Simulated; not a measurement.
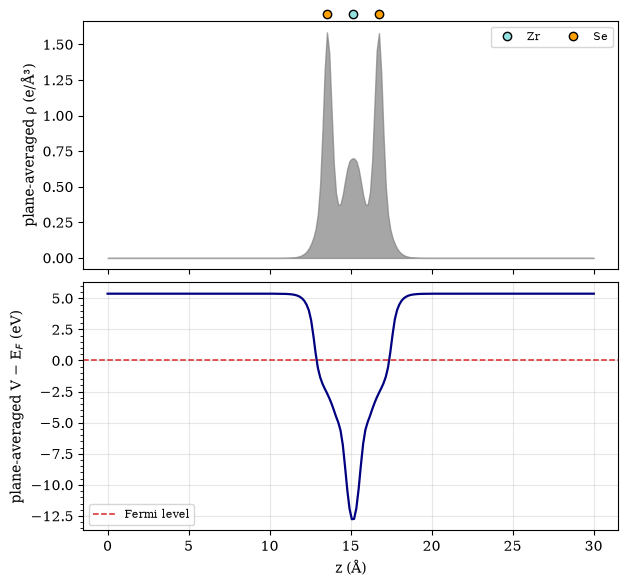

Figure 1: ZrSe2. Plane average of the electrostatic potential energy of an electron and of the valence charge density (pseudo) across the slab. Circles mark the heights of the atoms.

A structure generated by program, which may or may not match a known phase.

The calculation used DFT PBE, scalar-relativistic, plane waves, PAW.

The density is the valence pseudo-density of a PAW calculation; it isn't the true density close to the nuclei.

Input

```
crystal:
  lattice:
    - [3.799164, 0.0, 0.0]
    - [-1.899582, 3.290172, 0.0]
    - [0.0, 0.0, 30.151787]
  atoms:
    - { symbol: Zr, position: [0.0, 0.0, 0.29849] }
    - { symbol: Se, position: [0.666667, 0.333333, 0.246014] }
    - { symbol: Se, position: [0.333333, 0.666667, 0.350965] }
  periodic: [true, true, false]
basis:
  ecutwfc: 420
kpoints:
  mp_grid: { grid: [12, 12, 1] }
hamiltonian:
  xc: pbe
scf:
  occupations: { method: gaussian, width: 0.02 }
output:
  forces: true
  stress: true
  eigenvalues: true
  write_density: true
  write_potential: true
  elf: true
  volumetric_format: npy
relax:
  adjacent_minimum: "off"
  f_tol: 0.01
  max_steps: 80
  cell: { stress_2d_tol: 0.02 }
```

Command:

```sh
dft run input.yaml --threads 1 --pin off --max-ram 3072MiB --backend cpu --events-out ev --progress --plain --runs-dir out
```

The fields are those of the relaxed geometry.

How far above the Fermi level of the calculation is the vacuum level?

5.4 eV. The slab has a gap, so where the Fermi level lies in it, or at its edge, is a convention, and this isn't a work function in the metallic sense.

What are the slab's thickness and the vacuum gap?

The outermost nuclei are 3.2 Å apart, in 3 atomic planes; the rest of the cell's height, 27.0 Å, is vacuum.

Timing: the PBE cell relaxation behind this (3 atoms in its input) took 25 s of wall time on one thread of Intel Xeon Platinum 8375C (Ice Lake), with a peak memory of 0.65 GiB. The host was shared, so the time is rough. The program was a development build.
